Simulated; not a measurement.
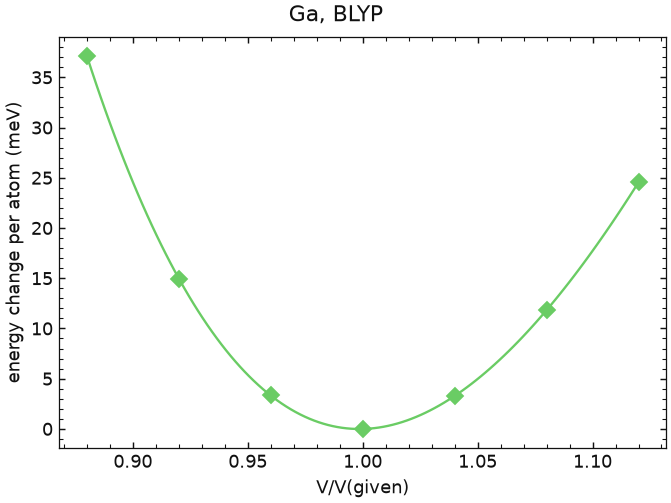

The plot gives the computed energy change per atom against V/V(given) for Ga, space group Fm-3m (No. 225).

The given structure:
```cif
data_structure
_symmetry_space_group_name_H-M 'P 1'
_symmetry_Int_Tables_number 1
_cell_length_a 3.1266
_cell_length_b 3.1266
_cell_length_c 3.1266
_cell_angle_alpha 60.000
_cell_angle_beta 60.000
_cell_angle_gamma 60.000
_cell_volume 21.61
loop_
_atom_site_label
_atom_site_type_symbol
_atom_site_fract_x
_atom_site_fract_y
_atom_site_fract_z
_atom_site_occupancy
Ga1 Ga 0.00000 0.00000 0.00000 1
```

Computed with an electronic-structure code: plane-wave DFT, scalar-relativistic PAW made under PBE with cores redone for the functional, no dispersion; the given relaxed cell is scaled uniformly, energy at zero smearing counts from the unscaled cell, pressure at the given Fermi-Dirac smearing is positive in compression. Level: BLYP, no spin polarisation.

wave cutoff 420 eV; smearing width 0.1 eV; k mesh 20×20×20.

V(given) is 21.61 Å³/atom.

This calculation gives: equilibrium volume 21.58 Å³/atom and bulk modulus 30.7 GPa.

Now the level changes from BLYP to PBEsol, each curve being scaled from that level's own relaxed cell. The second calculation uses k mesh 15×15×15. Predict the effect.

The equilibrium volume falls from 21.58 to 17.63 Å³/atom (−18 %) and the bulk modulus rises from 30.7 to 61.9 GPa (+102 %).

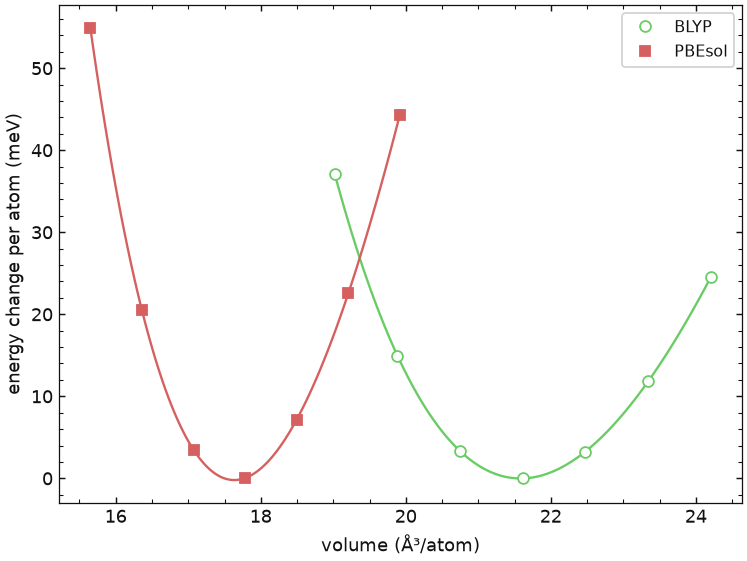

The two results together.

V0 and the bulk modulus come from third-order Birch–Murnaghan fits.

Wall-clock times: PBEsol equation of state (7 runs), 1 to 2.1 s each; BLYP equation of state (7 runs), 2.2 to 2.6 s each. They ran on 2 threads (processor not recorded). The times give a sense of scale, and aren't a controlled comparison. The program was a development build.
